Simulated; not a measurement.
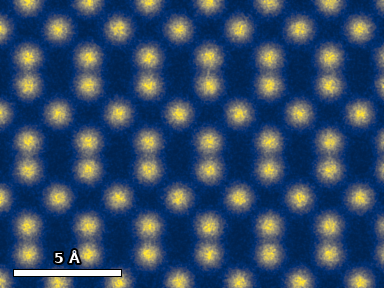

Z-contrast image of Al (P6/mmm, No. 191). The image is simulated as a sum over atoms of Z^1.7, blurred by a 0.84 Å probe (no channelling). Shot noise was added. Model: the end point of a relaxation with the program, DFT, PBE, plane waves (420 eV) with PAW, scalar-relativistic; the starting structure was generated, so it need not be a known form of this composition.

```xyz
3
Lattice="4.5839 0.0000 0.0000 -2.2919 3.9697 0.0000 0.0000 0.0000 2.8361" Properties=species:S:1:pos:R:3 pbc="T T T"
Al    0.0000    0.0000    0.0000
Al    0.0000    2.6465    1.4181
Al    2.2919    1.3232    1.4181
```

Which beam direction gives this image, [310], [201], [100] or [102]? (Directions equivalent by symmetry count as one.)

Answer. [100]. The projected cells are 1.50 × 2.84 Å, 90° for [310]; 1.35 × 1.49 Å, 117° for [201]; 2.84 × 3.97 Å, 90° for [100]; 1.78 × 3.97 Å, 90° for [102], and the image repeats as the [100] one does.

Timing: the PBE relaxation behind this (3 atoms in its input) took 11 s (wall time) on one thread of Intel Xeon Platinum 8259CL (Skylake/Cascade Lake). The host was shared with other jobs. The program was a development build.
